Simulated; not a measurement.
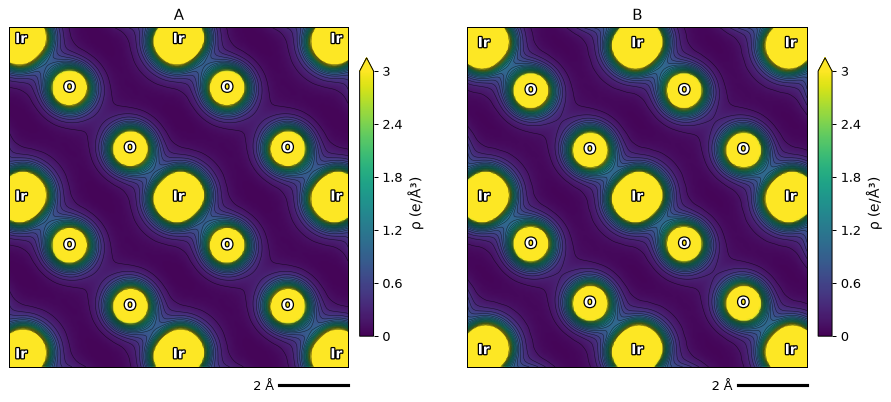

IrO$_{2}$. The valence charge density (pseudo) of two cells that differ in size, on the (001) plane of each (indices in the axes of the calculation cell), at one length scale and on one colour scale: A has 11.0 Å³ an atom and B 10.2.

Theory: DFT, PBE, plane-wave PAW, default files, scalar-relativistic.

The larger cell:

```
Ir O
1.0
     4.55820    0.00000    0.00000
     0.00000    4.55820    0.00000
     0.00000    0.00000    3.18740
Ir O
2 4
Direct
  0.00000 0.00000 0.00000
  0.50000 0.50000 0.50000
  0.30817 0.30817 0.00000
  0.19183 0.80817 0.50000
  0.69183 0.69183 0.00000
  0.80817 0.19183 0.50000
```

The smaller cell: a = 4.438 Å, b = 4.438 Å, c = 3.103 Å, α = 90.00°, β = 90.00°, γ = 90.00°.

What changes from the larger cell to the smaller?

Answer. From the larger cell to the smaller, the shortest Ir–O contact goes from 1.99 to 1.93 Å, and the density at its midpoint from 0.9 to 1 e/Å³; the pressure goes from −3.8 to 21 GPa.

Of two timed runs behind this (inputs of 6 atoms), the shorter needed 43 s of wall time and the longer 46 s, on one thread of Intel Xeon 6975P-C (Granite Rapids). The hosts were shared with other jobs. The program was a development build.
